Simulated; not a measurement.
A series of calculations on Al₄₉O₇₁

Part 1: Relaxation

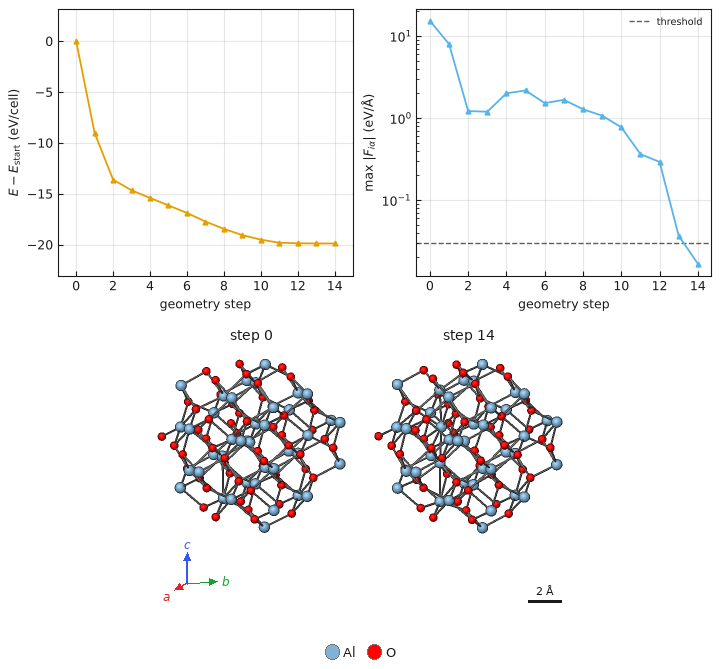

First and last geometry of a relaxation of a defect cell of composition Al49O71 (cell charge +3), with the history of the run. Style: ball-and-stick. Shown: the atoms within 5.8 Å of the atom that moves most (axes of the cell of the calculation (origin shifted)), slightly off an axis.

The calculation used an electronic-structure code, DFT, PBEsol, PAW, plane waves. Set-up: plane-wave cutoff 420 eV; k-point mesh 1 × 1 × 1; mesh shifted by (0.25, 0.25, 0.25); no spin polarisation; atoms relaxed in a fixed cell; force threshold 0.03 eV/Å; at most 80 steps.

**What do the curves and the structures tell?**

It converged. An Al atom moves most: 1.87 Å along [0 −2 1]. By element the largest moves are Al 1.87 Å, O 0.21 Å. The lattice vectors keep their values. Some distances before and after: Al–O 4.003 → 1.925 Å, Al–Al 2.007 → 3.677 Å, Al–Al 3.390 → 2.339 Å, Al–O 2.919 → 1.897 Å. New near contacts form, among them: Al–O (2.67 → 1.86 Å), Al–O (2.73 → 1.87 Å), Al–O (2.92 → 1.90 Å), Al–O (4.00 → 1.92 Å). Among the angles between lasting bonds that change: Al–O–Al 134.9° → 123.6°, O–Al–O 91.5° → 81.3°, Al–O–Al 95.2° → 85.3°. The energy falls by 19.885 eV per cell of the calculation in 14 geometry steps. Largest force component: 15 eV/Å at the start, 0.017 eV/Å at the end.

```tsv
step	E − E(0), meV/atom	largest force component, eV/Å
0	0.00	15.2875
1	-75.23	7.9846
2	-113.45	1.2163
3	-122.19	1.1951
4	-128.41	2.0039
5	-134.56	2.1708
6	-140.71	1.5206
7	-147.75	1.6683
8	-153.77	1.2803
9	-158.87	1.0698
10	-162.59	0.7726
11	-165.09	0.3639
12	-165.59	0.2921
13	-165.70	0.0367
14	-165.71	0.0168
```

Limits of the set-up: the cell is charged, on a uniform background, and energies carry no finite-size correction.

Part 2: Relaxation

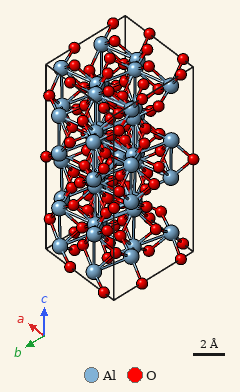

Starting structure of a defect cell of composition Al49O71 (cell charge −2). A ball-and-stick model of the cell of the calculation (origin shifted), seen from a free direction.

Computed with DFT, PBEsol, PAW, plane waves.

(plane-wave cutoff 420 eV; k-point mesh 1 × 1 × 1; mesh shifted by (0.25, 0.25, 0.25); collinear spin; atoms relaxed in a fixed cell; force threshold 0.03 eV/Å; at most 80 steps)

```
Al O
1.0
     9.54786    0.00000    0.00000
    -4.77393    8.26869    0.00000
     0.00000    0.00000   13.01358
Al O
49 71
Cartesian
  2.3694 1.3715 2.4150
  0.0127 5.5081 2.4393
  7.1822 1.4006 2.4322
  4.7682 5.4727 2.4378
  -0.0109 2.7359 0.2418
  -2.3261 6.8728 0.2521
  4.7981 2.7522 0.2577
  2.3918 6.8738 0.2371
  0.0039 2.7549 4.0980
  -2.4088 6.8814 4.0917
  4.8142 2.8061 4.0936
  2.3927 6.9065 4.0680
  -0.0089 2.7731 6.7432
  -2.3709 6.8861 6.7568
  4.7890 2.7344 6.7693
  2.4285 6.8930 6.7456
  0.0085 0.0134 4.5932
  7.1621 4.1032 4.6081
  -0.0238 8.2320 4.5667
  2.3802 4.0876 4.6001
  4.7708 8.2471 1.9074
  -2.3932 4.1460 1.9165
  -0.0218 8.2554 1.9187
  2.3817 4.1156 1.9632
  -0.0167 0.0488 8.4709
  -2.3792 4.1436 8.4230
  0.0046 8.2576 8.4315
  2.3969 4.1263 8.4118
  0.0150 0.0237 11.1075
  -2.3489 4.1456 11.0710
  4.7507 0.0181 11.0650
  2.3884 4.1185 11.0337
  4.0572 4.2681 7.6196
  2.3571 1.3639 8.9283
  -0.0050 5.5225 8.9160
  7.1892 1.3720 8.8939
  4.8080 5.5081 8.9321
  2.4034 1.3718 6.2864
  0.0257 5.5050 6.3018
  7.1941 1.3683 6.2617
  4.7711 5.5379 6.2391
  2.4002 1.3799 12.7704
  0.0083 5.4925 12.8160
  7.1437 1.3635 12.7850
  4.7779 5.5349 12.7866
  -0.0068 2.7518 10.5868
  -2.3998 6.8558 10.6313
  4.7475 2.8059 10.5987
  2.3818 6.8966 10.5786
  -3.3014 8.2295 3.2605
  -0.9044 4.1626 3.2281
  6.2416 0.0181 3.2568
  3.8663 4.1211 3.2560
  3.1092 0.1148 1.1176
  0.7239 4.2478 1.0676
  7.8608 0.1086 1.1070
  5.5007 4.2300 1.0732
  -0.7202 1.2486 3.2210
  6.4033 5.3761 3.2692
  4.0335 1.2518 3.2464
  1.6714 5.4301 3.2517
  1.6236 2.8783 3.2433
  -0.7158 7.0176 3.2687
  6.4634 2.8532 3.2495
  4.0377 7.0173 3.2591
  0.9380 1.4040 1.1002
  -1.4425 5.4712 1.0770
  5.6784 1.4049 1.0667
  3.3152 5.5172 1.1001
  1.6676 0.1166 7.6151
  -0.7319 4.2235 7.5813
  6.4394 0.1246 7.5997
  0.7141 1.5167 5.4318
  -1.6447 5.6199 5.4243
  5.5293 1.4832 5.4438
  3.0904 5.6492 5.4167
  -1.5036 2.7870 5.4211
  -3.8249 6.9021 5.4057
  3.3403 2.7419 5.3824
  0.9021 6.8936 5.4448
  -0.7531 1.4905 11.9067
  -3.0959 5.6079 11.9479
  4.0399 1.4349 11.9266
  1.6271 5.6025 11.9504
  7.8774 2.8738 9.7637
  5.4808 6.9873 9.7898
  3.1329 2.8408 9.7535
  0.7294 7.0309 9.7557
  3.1372 2.6054 1.0940
  0.7330 6.7882 1.0629
  7.8558 2.6546 1.0890
  5.4912 6.8064 1.0830
  3.8695 1.3548 7.5970
  1.4508 5.5210 7.6036
  8.6336 1.4021 7.5822
  6.2245 5.5159 7.5762
  1.6586 2.6445 7.5737
  -0.7441 6.7842 7.5686
  6.4342 2.6267 7.6221
  4.0569 6.8194 7.5785
  0.7109 4.0287 5.3986
  -1.6655 8.1364 5.4256
  5.4955 4.0418 5.4101
  3.1144 8.1300 5.4132
  1.4744 2.7516 11.9448
  -0.9174 6.8917 11.9553
  6.2217 2.7560 11.8908
  3.8581 6.8972 11.9113
  3.3238 0.0069 9.7420
  0.8981 4.0909 9.7981
  3.3420 8.2680 9.7688
  5.6317 4.1270 9.7699
  0.7641 1.2710 9.7507
  -1.6272 5.3800 9.8017
  5.5161 1.2417 9.7959
  3.1043 5.4014 9.7728
  -0.7433 4.0162 11.9271
  -3.0897 8.1577 11.8698
  4.0463 4.0614 11.9264
  1.6711 8.1886 11.9066
```

Predict the outcome.

Answer. The energy falls by 8.933 eV per cell of the calculation in 13 geometry steps. The largest force component goes from 9.2 to 0.016 eV/Å. The largest move is that of Al33, 0.77 Å along [−3 −1 −3]. Largest moves by element: Al 0.77 Å, O 0.36 Å. The cell stays as it was. Some distances before and after: Al20–Al33 3.459 → 2.779 Å, Al15–O103 2.014 → 2.675 Å, Al15–O79 2.006 → 2.619 Å, Al41–O76 1.874 → 2.454 Å. Near contacts open, among them: Al41–O76 (1.87 → 2.45 Å). Among the angles between lasting bonds that change: Al15–Al33–Al37 131.6° → 102.1°, Al33–Al41–O96 77.8° → 105.8°, Al14–Al41–Al33 118.8° → 146.6°.

After the run, drawn alike:

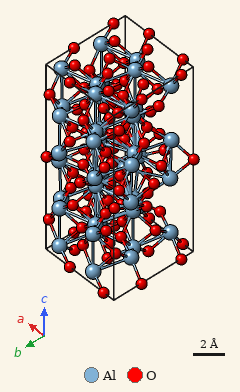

Limits of the set-up: the cell is charged, on a uniform background, and energies carry no finite-size correction.

Part 3: Defect

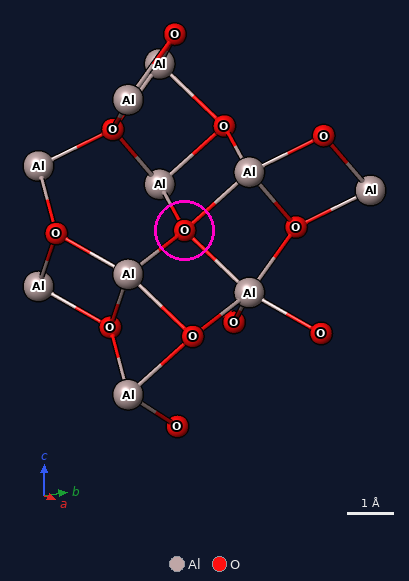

Perfect Al2O3. A ball-and-stick model of the atoms within 4.6 Å of one point, in a slice 3.4 Å thick across the line of sight, seen slightly off an axis.

Method: DFT, PBEsol, PAW, plane waves. Settings: plane-wave cutoff 420 eV; k-point mesh 1 × 1 × 1; mesh shifted by (0.25, 0.25, 0.25); no spin polarisation. Fermi-Dirac smearing of 0.01 eV. A uniform background neutralises the charged cell. The axes drawn are those of the host's conventional cell.

An oxygen atom is replaced by aluminium at the ringed place, in charge state −1. The supercell has 120 sites, and the atoms are relaxed at the host's cell.

**How do the neighbours respond?**

In the host the O atom has 4 Al at 1.86 to 1.98 Å; the Al atom ends with 2 O at 2.01 to 2.08 Å, 3 Al at 2.23 to 2.25 Å. Of the host's atoms, an aluminium atom moves furthest from its site, by 0.60 Å. The Al atom itself moves about 0.93 Å from where it was put, the exact value depending on how a shift of the host is counted.

The relaxed defect, seen from the same direction:

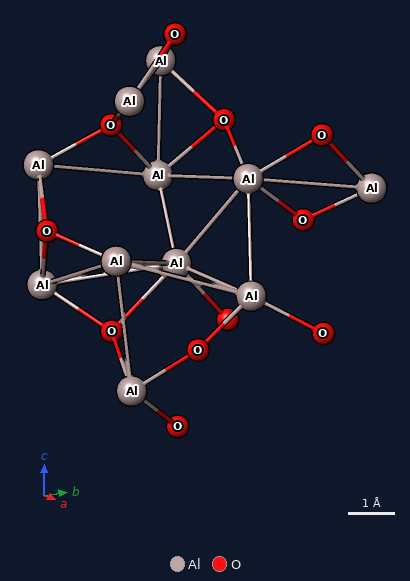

Limits of the set-up: the cell is charged, on a uniform background, and energies carry no finite-size correction.

Part 4: Defect

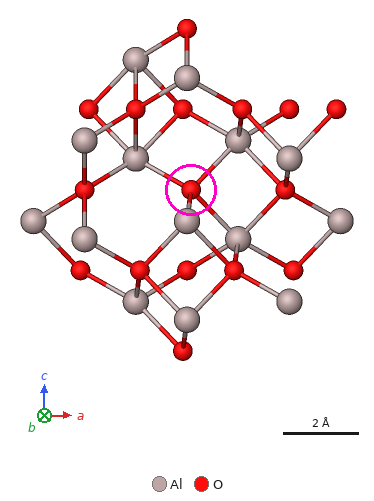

Perfect Al₂O₃. Style: ball-and-stick. Shown: the atoms within 4.6 Å of one point, in a slice 3.4 Å thick across the line of sight, along the b axis.

These are results of an electronic-structure code, DFT, PBEsol, PAW, plane waves, not measurements. Set-up: plane-wave cutoff 420 eV; k-point mesh 1 × 1 × 1; mesh shifted by (0.25, 0.25, 0.25); collinear spin. Fermi-Dirac smearing of 0.01 eV. The axes drawn are those of the host's conventional cell.

An oxygen atom is replaced by aluminium at the ringed place, in charge state 0. The supercell has 120 sites, and the atoms are relaxed at the host's cell.

Predict the relaxed surroundings of the defect.

In the host the O atom has 4 Al at 1.86 to 1.98 Å; the Al atom ends with 2 O at 1.91 to 1.99 Å, 3 Al at 2.24 to 2.30 Å. Of the host's atoms, an aluminium atom moves furthest from its site, by 0.54 Å. The Al atom itself moves about 1.02 Å from where it was put, the exact value depending on how a shift of the host is counted. The cell's net moment is 1.00 μB.

The relaxed defect, seen from the same direction:

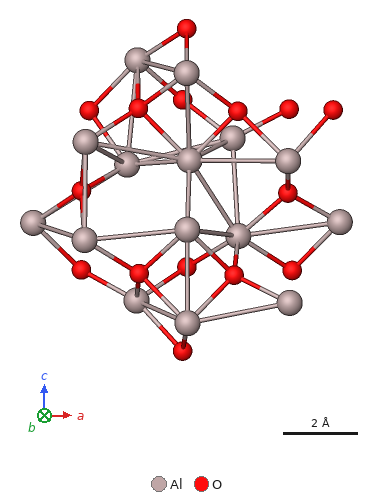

Time and hardware: 4 timed runs behind this (PBEsol relaxation; inputs of 120 atoms) took 15 to 19 s of wall time each, on one NVIDIA GB200 GPU, with 8 threads of Arm Neoverse V2. Launch command: `dft run in.yaml --threads 8 --pin off --max-ram 118750MiB --runs-dir r --events-out ev --progress --plain --backend cuda --devices 0, --max-vram 170GiB`. The machines were shared with other jobs. The program was a development build.
